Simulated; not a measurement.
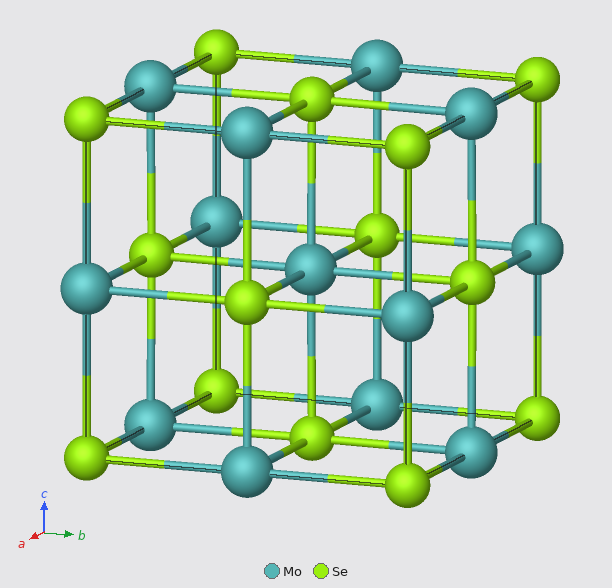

Crystal structure, ball-and-stick style, seen slightly off an axis. The frame is the drawn cell (a repeat of the simulation cell); atoms at its boundary are shown with their periodic copies. Cell: a = 5.34 Å, b = 5.37 Å, c = 5.37 Å, α = 90.00°, β = 90.00°, γ = 90.00°.

The initial geometry was a structure type filled with these elements by a generator (whether the compound takes this form wasn't checked). The cell was then strained or its atoms displaced on purpose. It was run through an electronic-structure code as a DFT input.

**What is this?**

The material is MoSe. Strictly the space group is P4mm (No. 99, within 0.01 Å). It is a distorted form of a face-centred cubic structure, space group Fm-3m (No. 225) within 0.25 Å: rock salt (NaCl type). In the cell are 4 Mo, 4 Se, which makes 4 formula units. Each Mo atom is coordinated by six Se in an octahedral arrangement at about 2.6 to 2.7 Å. Each Se has six Mo in an octahedral arrangement at about 2.6 to 2.7 Å. The bonds build a three-dimensional framework.

Theory: DFT PBE, scalar-relativistic, plane waves, PAW. Numerical settings: a basis cut at 420 eV, k-points about 0.28 Å⁻¹ apart, Gaussian smearing of 0.05 eV, collinear spins.

**Which atoms carry magnetic moments in this run, and how do they order?**

The state reached is antiferromagnetic. Sizes: Mo 2.0 μB; net moment 0.0 μB in the run's cell of 4 atoms.

**What is the electronic character?**

No gap: in this calculation bands cross the Fermi level.

**Are forces and stress small enough to call this relaxed?**

No. The largest force is 0.25 eV/Å, on Se. The pressure is 0.0 GPa, close to zero.

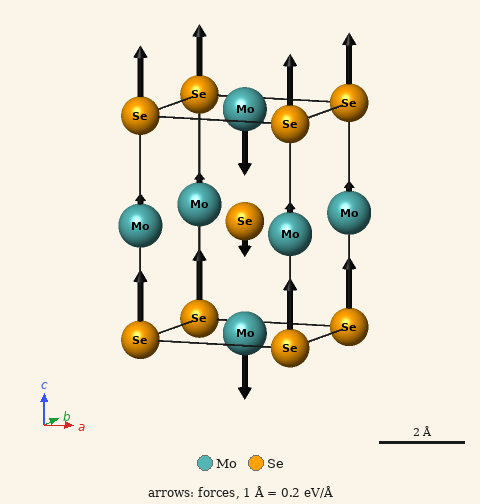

The forces as arrows. The run's cell of 4 atoms is drawn in a reduced setting, so axes and origin can differ from the first picture.

Time and hardware: the PBE single point behind this (4 atoms in its input) took 40 s of wall time on 2 threads of Arm Neoverse V1, with a peak memory of 0.68 GiB. The command was `dft run input.yaml --threads 2 --pin off --max-ram 2662MiB --backend cpu --events-out ev --progress --plain --runs-dir out`. The host was shared, and the program was a development build.
